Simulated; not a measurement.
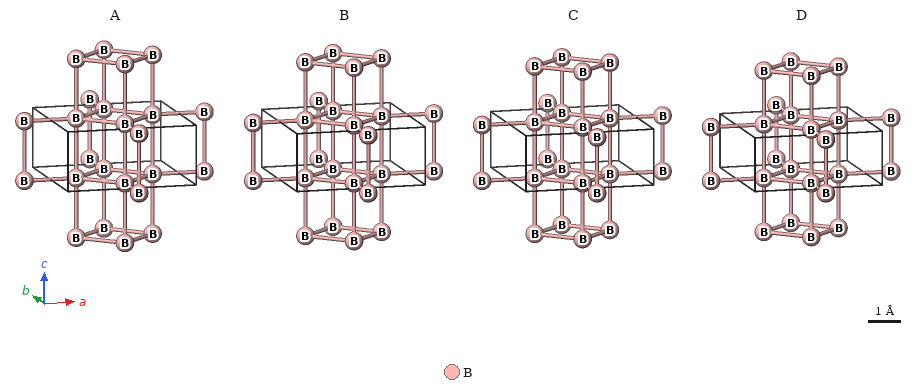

4 geometries from one relaxation of crystalline B (a generated structure, set up in P4/mmm) (coarse preliminary run), in shuffled order. The picture is a ball-and-stick view of the cell of the calculation, seen slightly off an axis.

Level of theory: DFT PBE, scalar-relativistic, plane waves, PAW. Set-up: plane-wave cutoff 420 eV; k-point mesh 4 × 4 × 10; occupations gaussian; smearing width 0.1 eV; no spin polarisation; cell and atoms relaxed; force threshold 0.04 eV/Å; at most 70 steps.

Order the frames from highest to lowest energy.

D, C, B, A. They are steps 0, 1, 2, 8, at +129 meV per atom, +47.3 meV per atom, +11.4 meV per atom relative to the last. The largest moves relative to the cell, 0.021 Å, are those of B atoms. The volume changes by +12.2 %, with a = b 4.177 → 4.202 Å (+0.6 %), c 1.731 → 1.919 Å (+10.9 %). Among the contacts that change: B–B 1.731 → 1.919 Å, B–B 1.731 → 1.770 Å, B–B 1.730 → 1.699 Å. The space group stays P4/mmm (No. 123). Over 5 accepted moves (8 points after the start) the energy falls by 129 meV per atom. Largest force component: 0.5 eV/Å at the start, 0.0025 eV/Å at the end. Pressure: 24.33 GPa at the start and 0.03 GPa at the end. The line search rejected the trial step at point 4 of the run, counted from 0. The SCF was repeated twice at an unchanged geometry on a basis and grid sized afresh for the cell, which shifted the energy by 3.3 meV per atom at most.

Limits of the set-up: the k-point mesh may be coarse for a cell with partly filled bands.

Time and hardware: the PBE cell relaxation behind this (4 atoms in its input) needed 6.2 s of wall time on one thread of Intel Xeon Platinum 8488C (Sapphire Rapids), with a peak memory of 0.36 GiB. Launch command: `dft run input.yaml --threads 1 --pin off --max-ram 2560MiB --backend cpu --events-out ev --progress --plain --runs-dir out`. The host was shared, so the time is rough. The program was a development build.
